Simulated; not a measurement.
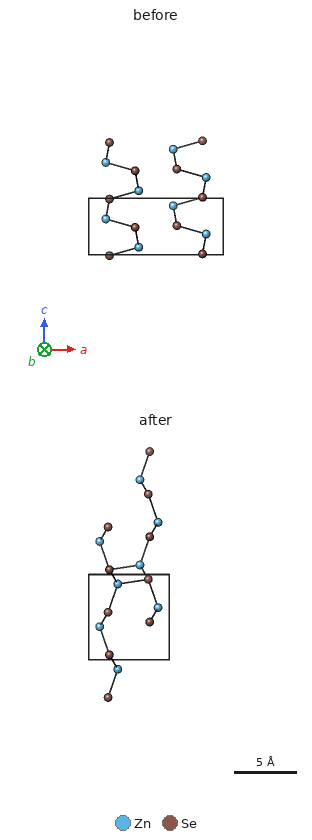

The structure of crystalline ZnSe (built on the GeS-62 type type) before (top) and after (bottom) a relaxation, at one scale.

The picture is a ball-and-stick view of the cell of the calculation, repeated 1 × 1 × 2 with one cell outlined, seen along the b axis.

All numbers below come from an electronic-structure code, DFT, PBEsol, plane waves, PAW.

Input file:
```yaml
crystal:
  lattice:
    - [10.90395045, 0.0, 0.0]
    - [0.0, 3.64431586, 0.0]
    - [0.0, 0.0, 4.5748139]
  atoms:
    - { symbol: Zn, position: [0.87224634, 0.25, 0.36689105] }
    - { symbol: Zn, position: [0.12775366, 0.75, 0.63310895] }
    - { symbol: Zn, position: [0.62775366, 0.75, 0.86689105] }
    - { symbol: Zn, position: [0.37224634, 0.25, 0.13310895] }
    - { symbol: Se, position: [0.65483072, 0.25, 0.51478817] }
    - { symbol: Se, position: [0.34516928, 0.75, 0.48521183] }
    - { symbol: Se, position: [0.84516928, 0.75, 0.01478817] }
    - { symbol: Se, position: [0.15483072, 0.25, 0.98521183] }
kpoints:
  mp_grid: { grid: [2, 6, 6] }
hamiltonian:
  xc: pbesol
scf:
  occupations: { method: fermi_dirac, width: 0.03 }
relax:
  f_tol: 0.01
  cell: {}
  max_steps: 120
output:
  write_density: true
  write_potential: true
  elf: true
  volumetric_format: npy
```

Command:
```bash
dft run input.yaml --threads 2 --pin off --max-ram 18432MiB --backend cpu --events-out ev --progress --plain --runs-dir out
```

Question: Summarise the run.

Answer: The run was cut off at its time limit before the program reported convergence, but its last step already meets the force threshold: the largest component is 0.0016 eV/Å against 0.01 eV/Å. The pressure is within 0.01 GPa of its target. After 39 accepted moves (48 points after the start) the energy has fallen by 499 meV per atom. Largest force component: 0.76 eV/Å at the start, 0.0016 eV/Å at the end. Pressure: −1.45 GPa at the start and 0.00 GPa at the end. The line search rejected the trial steps at points 7, 19, 22, 30, 33, 45, 46 of the run, counted from 0. The SCF was repeated twice at an unchanged geometry on a basis and grid sized afresh for the cell, which shifted the energy by 6.9 meV per atom at most. The largest moves relative to the cell, 3.00 Å, are those of Se5, Se6, Se7 and Se8. Se7 goes roughly along [−1 0 3]. By element the largest moves are Se 3.00 Å, Zn 1.69 Å. The volume changes by +1.6 %, with a 10.904 → 6.514 Å (−40.3 %), b 3.644 → 4.112 Å (+12.8 %), c 4.575 → 6.896 Å (+50.7 %). Near-neighbour distances that change, for instance: Zn1–Se8 4.183 → 2.498 Å, Zn1–Se5 2.465 → 2.415 Å, Zn1–Se7 2.450 → 2.459 Å. New near contacts form: Zn1–Se8 (4.18 → 2.50 Å), Zn2–Se7 (4.18 → 2.50 Å), Zn3–Se6 (4.18 → 2.50 Å), Zn4–Se5 (4.18 → 2.50 Å). Among the angles between lasting bonds that change: Se8–Zn2–Se8 96.1° → 113.5°, Zn4–Se6–Zn4 96.1° → 113.5°, Se6–Zn2–Se8 93.7° → 111.0°. The space group stays Pnma (No. 62).

The PBEsol relaxation behind this (8 atoms in its input) was stopped at its time limit after 9.2 min of wall time on 2 threads of AMD EPYC 7R13 (Zen 3), with a peak memory of 0.9 GiB. The host was shared, so the time is rough. The program was a development build.
